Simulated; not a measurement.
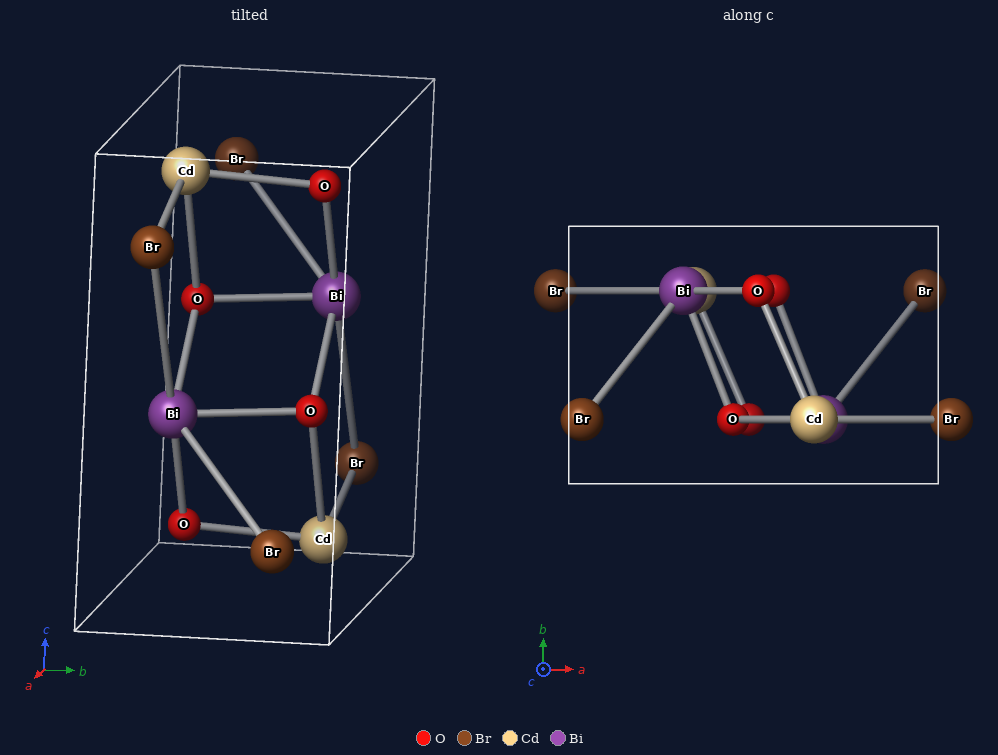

View slightly off an axis and along the c axis, drawn as a ball-and-stick model. The wireframe shows the conventional unit cell. Cell: a = 6.14 Å, b = 4.20 Å, c = 7.69 Å, α = 90.00°, β = 101.53°, γ = 90.00°.

Provenance: a generated cell, made by putting these elements into a known structure type (the compound may or may not exist in this form); not relaxed. The program was used for an electronic-structure calculation on it.

Q: Give a description of the structure.

A: The solid is CdBiBrO₂. It belongs to space group P2_1/m (No. 11) and has a primitive monoclinic lattice. Counting shared atoms by their share gives 2 Cd, 2 Bi, 2 Br, 4 O, or 10 atoms. The numbers of neighbours within bonding distance are Cd 5, Bi 7, Br 4 and O 4.

Electronic-structure method: DFT, PAW plane waves, HSE06. Parameters: plane-wave cutoff 420 eV, k-points about 0.83 Å⁻¹ apart, Fermi-Dirac smearing of 0.1 eV, no spin polarisation.

Q: Is the electronic structure metallic or gapped?

A: An insulator at this level, with a gap of 4.15 eV on the k-mesh.

Q: Give the Bader charge of each element.

A: Cd +1.26 e; Bi +1.85 e; Br -0.62 e; O -1.27 to -1.22 e.

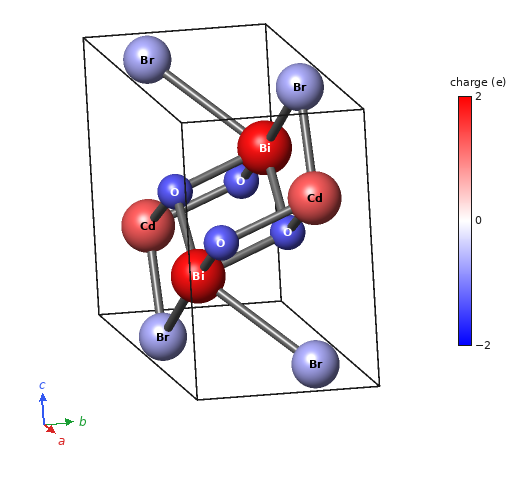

The atoms coloured by those charges. The run's cell of 10 atoms is drawn, so axes and origin can differ from the first picture.

Q: Does the calculation find this structure at rest?

A: No. The largest force is 1.38 eV/Å. The pressure is -0.2 GPa. The stress isn't hydrostatic: its largest component is 2.3 GPa in size.

The run behind this (10 atoms in its input) needed 80 s of wall time on 2 threads (processor not recorded). The program was a development build.
